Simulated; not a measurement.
## Band-structure calculation of AlGa3N4 (part 2 of 2)

Continued. System: AlGa3N4 (I4/mmm, 8 atoms in the cell). Method: DFT, r2SCAN+rVV10, plane waves, PAW, no spin polarisation; cutoff 500 eV, 10×10×10 k-mesh, Fermi–Dirac smearing of 0.03 eV. The structure was built on a prototype by a generator; it need not be a known phase. The geometry comes from this level: r2scan-rvv10.

Geometry of the input (Å; fractional positions):
```
-2.0831  2.0831  4.1744
2.0831  -2.0831  4.1744
2.0831  2.0831  -4.1744
Al 0.0000  0.0000  0.0000
Ga 0.2500  0.7500  0.5000
Ga 0.5000  0.5000  0.0000
Ga 0.7500  0.2500  0.5000
N  0.0000  0.5000  0.5000
N  0.2439  0.2439  0.0000
N  0.5000  0.0000  0.5000
N  0.7561  0.7561  0.0000
```

File bands.tsv, continued:
```
0.000000	-19.019014	-17.041172	-16.958084	-16.471672	-15.267941	-15.226475	-15.226475	-15.150153	-15.141089	-15.125975	-15.125975	-15.107518	-14.979645	-14.935246	-14.935246	-14.821753	-13.269017	-12.671462	-12.420926	-8.152243	-6.481284	-6.481284	-6.235813	-6.235813	-5.336694	-5.014194	-3.865946	-3.865946	-1.164178	-1.164178	-1.152809	1.121042	2.837165	5.377924	6.609491	7.028220	10.391177
1.066425	-16.784243	-16.500753	-15.873862	-15.859113	-15.403792	-15.369635	-15.342566	-15.340358	-15.313437	-15.249306	-15.229719	-15.145098	-15.103199	-15.101688	-14.964741	-14.941189	-14.939245	-14.929640	-14.368571	-9.459602	-9.031055	-6.969813	-6.723369	-4.896848	-4.541021	-1.999754	-1.478664	-1.027263	-0.939626	-0.880163	-0.846163	4.908798	4.996042	6.845837	6.873580	8.102029	8.273430
1.442719	-16.452992	-16.452992	-16.397644	-16.075390	-15.403228	-15.336419	-15.336419	-15.246599	-15.241350	-15.241350	-15.202501	-15.121421	-15.121421	-15.081888	-14.972820	-14.933642	-14.919036	-14.605685	-14.605685	-8.680535	-8.597686	-8.597686	-7.570646	-3.071735	-2.619588	-2.619588	-2.602281	-1.990918	-0.952877	-0.942952	-0.942952	5.970662	6.203300	6.227552	6.227552	7.845805	7.845805
2.196795	-17.391239	-17.240573	-16.838415	-16.313168	-15.289083	-15.276839	-15.263602	-15.208303	-15.179524	-15.127207	-15.125455	-15.060171	-15.045287	-15.032601	-15.022561	-14.933770	-14.826336	-13.811370	-13.329616	-7.309715	-7.085851	-6.008479	-5.795785	-5.785622	-5.567763	-3.530564	-3.191071	-3.121160	-3.084627	-1.746341	-1.480579	5.526672	5.693405	6.008820	7.246260	8.585193	8.819936
3.039546	-17.784594	-17.593189	-17.087298	-16.918572	-15.303357	-15.303357	-15.226054	-15.148062	-15.022321	-14.997538	-14.997538	-14.993740	-14.980399	-14.979372	-14.944121	-14.944121	-14.821855	-12.841151	-12.377210	-8.163637	-8.163637	-4.679840	-4.495770	-3.922228	-3.897439	-3.897439	-3.772924	-2.699474	-2.699474	-2.496826	-2.496826	0.714493	1.664843	4.971148	6.141922	7.084799	7.084799
3.605846	-17.270928	-17.072902	-17.046273	-16.530749	-15.300695	-15.286223	-15.227133	-15.212606	-15.198627	-15.162395	-15.122537	-15.041646	-15.015093	-14.974474	-14.938725	-14.833895	-14.727988	-14.633229	-12.823501	-7.082550	-6.593922	-6.336819	-5.590548	-5.474479	-5.019724	-4.053066	-3.998237	-3.081039	-3.054454	-1.551488	-1.009626	3.636510	4.791922	7.162175	7.687567	7.693695	8.161244
4.446933	-17.270928	-17.072902	-17.046273	-16.530749	-15.300695	-15.286223	-15.227133	-15.212606	-15.198627	-15.162395	-15.122537	-15.041646	-15.015093	-14.974474	-14.938725	-14.833895	-14.727988	-14.633229	-12.823501	-7.082550	-6.593922	-6.336819	-5.590548	-5.474479	-5.019724	-4.053066	-3.998237	-3.081039	-3.054454	-1.551488	-1.009626	3.636510	4.791922	7.162175	7.687567	7.693695	8.161244
5.013234	-16.814060	-16.684213	-16.350537	-16.205848	-15.333063	-15.320685	-15.318103	-15.317716	-15.196239	-15.187384	-15.151147	-15.119054	-15.111594	-15.054827	-14.954992	-14.944304	-14.927498	-14.570395	-14.256874	-8.835189	-8.491767	-6.926985	-6.641886	-4.773802	-4.444132	-2.546125	-2.003340	-1.631199	-1.401441	-1.191372	-1.098087	5.266398	5.351791	6.079001	6.787748	8.296706	8.421426
5.854321	-16.814060	-16.684213	-16.350537	-16.205848	-15.333063	-15.320685	-15.318103	-15.317716	-15.196239	-15.187384	-15.151147	-15.119054	-15.111594	-15.054827	-14.954992	-14.944304	-14.927498	-14.570395	-14.256874	-8.835189	-8.491767	-6.926985	-6.641886	-4.773802	-4.444132	-2.546125	-2.003340	-1.631199	-1.401441	-1.191372	-1.098087	5.266398	5.351791	6.079001	6.787748	8.296706	8.421426
```

File v_z.tsv:
```
# z_ang	v_es[eV]	v_tot[eV]
# format = dft-planar-average/11
# xc	r2scan
# density_cutoff_ev	2500
# datasets	Al=:simpson_from_first_knot:soft:shift=0	Ga=:simpson_from_first_knot:soft:shift=0	N=:simpson_from_first_knot:soft:shift=0
# lattice	-2.083073521	2.083073521	4.174385012
# lattice	2.083073521	-2.083073521	4.174385012
# lattice	2.083073521	2.083073521	-4.174385012
# sites	8
# site	13	0.000000000	0.000000000	0.000000000
# site	31	2.083073521	0.000000000	2.087192506
# site	31	0.000000000	0.000000000	4.174385012
# site	31	0.000000000	2.083073521	2.087192506
# site	7	2.083073521	0.000000000	0.000000000
# site	7	0.000000000	0.000000000	2.036263682
# site	7	0.000000000	2.083073521	0.000000000
# site	7	0.000000000	0.000000000	6.312506342
0.000000	3.783592e0	-9.036474e0
0.113538	3.869609e0	-8.907723e0
0.227075	4.123041e0	-8.591217e0
0.340613	4.529549e0	-8.176875e0
0.454151	5.064167e0	-7.643052e0
0.567688	5.692067e0	-6.947023e0
0.681226	6.370147e0	-6.146561e0
0.794764	7.043562e0	-5.348743e0
0.908301	7.649652e0	-4.626969e0
1.021839	8.141231e0	-4.040555e0
1.135377	8.481539e0	-3.666073e0
1.248915	8.621943e0	-3.554551e0
1.362452	8.528418e0	-3.699221e0
1.475990	8.211829e0	-4.085621e0
1.589528	7.718165e0	-4.704902e0
1.703065	7.090973e0	-5.512440e0
1.816603	6.369426e0	-6.421636e0
1.930141	5.611219e0	-7.339091e0
2.043678	4.879821e0	-8.186818e0
2.157216	4.230125e0	-8.901908e0
2.270754	3.706190e0	-9.459950e0
2.384291	3.340363e0	-9.865649e0
2.497829	3.152795e0	-1.009352e1
2.611367	3.152795e0	-1.009352e1
2.724904	3.340363e0	-9.865649e0
2.838442	3.706190e0	-9.459950e0
2.951980	4.230125e0	-8.901908e0
3.065517	4.879821e0	-8.186818e0
3.179055	5.611219e0	-7.339091e0
3.292593	6.369426e0	-6.421636e0
3.406130	7.090973e0	-5.512440e0
3.519668	7.718165e0	-4.704902e0
3.633206	8.211829e0	-4.085621e0
3.746744	8.528418e0	-3.699221e0
3.860281	8.621943e0	-3.554551e0
3.973819	8.481539e0	-3.666073e0
4.087357	8.141231e0	-4.040555e0
4.200894	7.649652e0	-4.626969e0
4.314432	7.043562e0	-5.348743e0
4.427970	6.370147e0	-6.146561e0
4.541507	5.692067e0	-6.947023e0
4.655045	5.064167e0	-7.643052e0
4.768583	4.529549e0	-8.176875e0
4.882120	4.123041e0	-8.591217e0
4.995658	3.869609e0	-8.907723e0
```

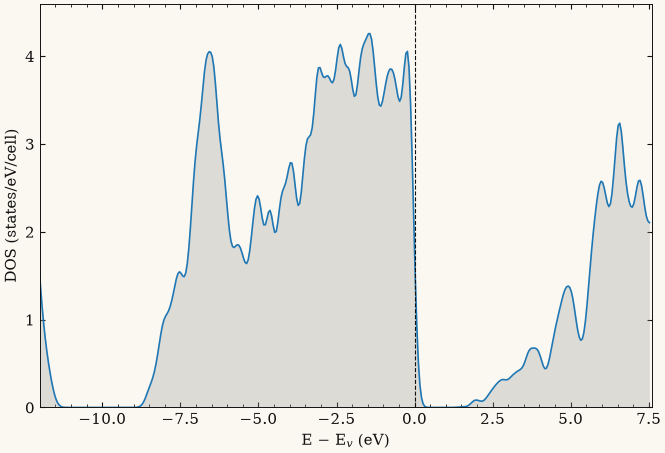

Figure 1. Density of states (the curve is built from the levels of the k mesh with Gaussians 0.3 eV wide, which also blur the band edges), with energies from the valence-band top. There is a gap of 1.54 eV on the k-point mesh. Small ripples come from the finite k-point mesh.

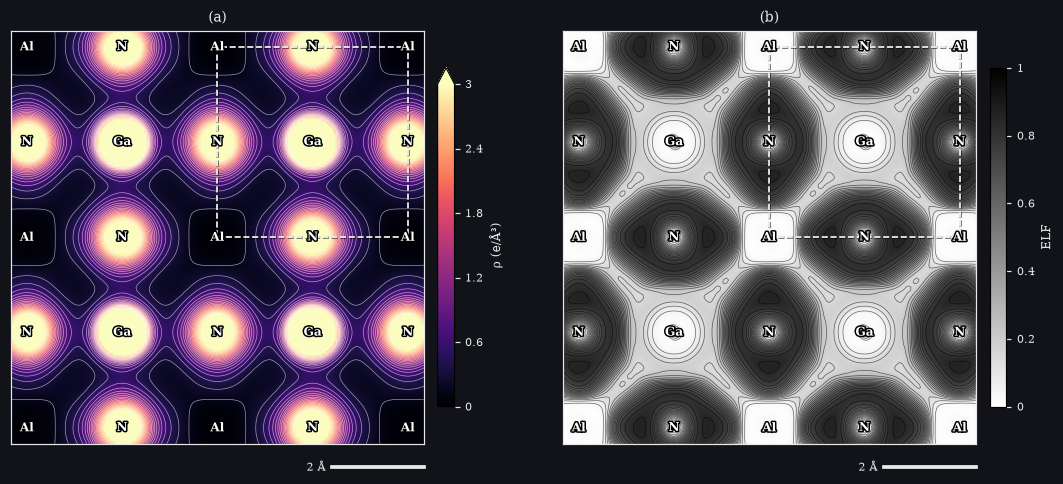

Figure 2. (a) valence electron density; (b) ELF on the (001) plane of the conventional cell. Ga–N (2.08 Å): ρ is about 0.55 e/Å³ halfway; the ELF is about 0.35 at the midpoint. Al–N (2.08 Å): ρ is about 0.48 e/Å³ halfway; the ELF is about 0.80 at the midpoint. Away from the nuclei the density in this plane falls to 0.18 e/Å³ at its lowest. In a PAW calculation such maps are meaningful between the atoms, not at the nuclei.

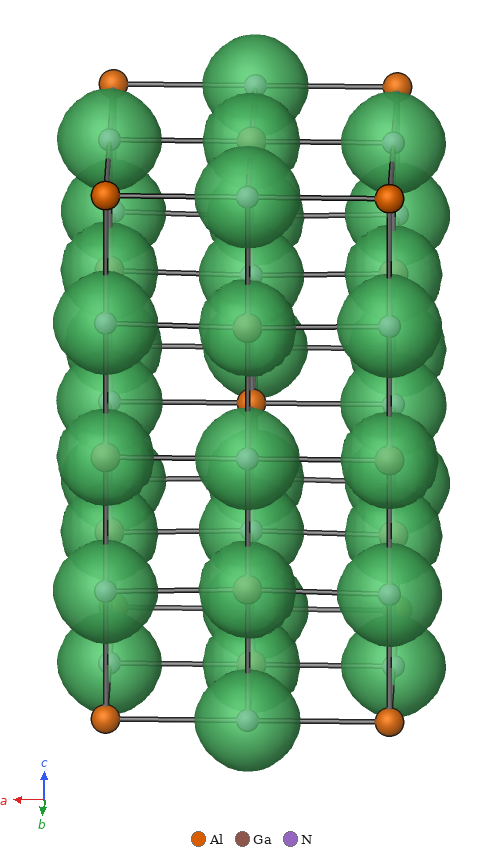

Figure 3. Isosurface of the valence pseudo-density at 1 e/Å³ (green), seen at an oblique angle. Sticks mark near contacts. The outline is the cell set on symmetry axes. At this value the density breaks into separate islands; it holds about 65 % of the electrons treated as valence (semicore included). It is pinched off along the Al–N (2.04 Å), Ga–N (2.08 Å), Al–N (2.08 Å) and Ga–N (2.14 Å) contacts. On the grid the lowest density along these lines, outside the cores, is 0.44 e/Å³ (Al–N, 2.04 Å), 0.54 e/Å³ (Ga–N, 2.08 Å), 0.38 e/Å³ (Al–N, 2.08 Å) and 0.48 e/Å³ (Ga–N, 2.14 Å).

Run time: the r2SCAN+rVV10 single point behind this (8 atoms in its input) needed 17 s of wall time on 4 threads of Arm Neoverse V2, with a peak memory of 0.98 GiB. Launch command: `dft run input.yaml --threads 4 --pin off --max-ram 4608MiB --backend cpu --events-out ev --progress --plain --runs-dir out`. The host was shared, and the program was a development build.
